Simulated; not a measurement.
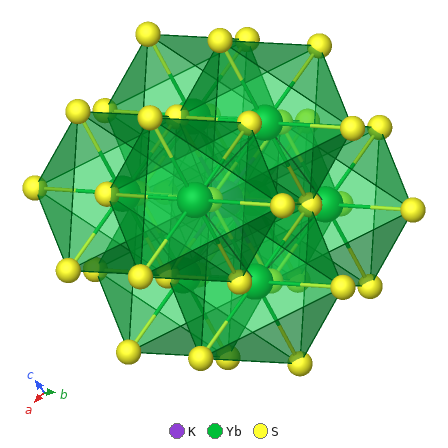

System: KYbS₂, space group R-3m (No. 166) (cell built by us, not taken from a database). The picture shows the cell.

Structure:
```
CELL_PARAMETERS angstrom
2.01075 1.16091 7.28831
-2.01075 1.16091 7.28831
0.00000 -2.32181 7.28831
ATOMIC_POSITIONS crystal
K 0.50000 0.50000 0.50000
Yb 0.00000 0.00000 0.00000
S 0.26747 0.26747 0.26747
S 0.73253 0.73253 0.73253
```

How it was computed, with an electronic-structure code: plane-wave density functional theory, PAW datasets, Gaussian smearing 0.05 eV: magnetic starts at the geometry given; energies counted from the first row's state on a like mesh; signs (u up, d down) over the magnetic atoms in order; propagation vectors in reciprocal vectors of the given cell. Level: PBE+U, collinear spin. Hubbard U_eff: Yb 6 eV.

PAW set soft_2; wave cutoff 420 eV; k mesh of first row 8×8×8.

Key: 1 = ferromagnetic (signs u); 2 = no spin polarisation; 3 = antiferromagnetic, doubled cell, propagation vector 0, 0, 1/2 (signs ud); 4 = small parallel starting moments (signs u).

Predict the energy relative to the first start of each magnetic start.

Among these starts the lowest is no. 3, at −1 meV/atom; the next, no. 1, is 1 meV/atom higher.

| magnetic start | energy relative to the first start (meV/atom) | largest moment (μB) | pressure (GPa) | gap on the k mesh (eV) |
| --- | --- | --- | --- | --- |
| no. 1 | 0 | 0.875 | 0.00 | 0.116 |
| no. 2 | 110 | 0.000 | 1.96 | 0.000 |
| no. 3 | −1 | 0.867 | 0.02 | 0.157 |
| no. 4 | 0 | 0.875 | 0.00 | 0.116 |

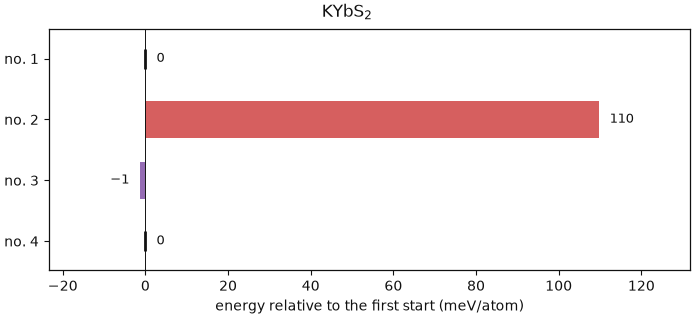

Wall time of the runs, where recorded: PBE+U single point (3 runs, 4 to 8 atoms), 7.2 to 78 s each; PBE+U fixed-volume relaxation (4 atoms), 51 s. They ran on 2 threads of Intel Xeon Platinum 8488C (Sapphire Rapids). Launch command: `dft run input.yaml --threads 2 --pin off --max-ram 2662MiB --backend cpu --events-out ev --progress --plain --runs-dir out`. The times give a sense of scale, and aren't a controlled comparison. The hosts were shared with other jobs. The program was a development build.
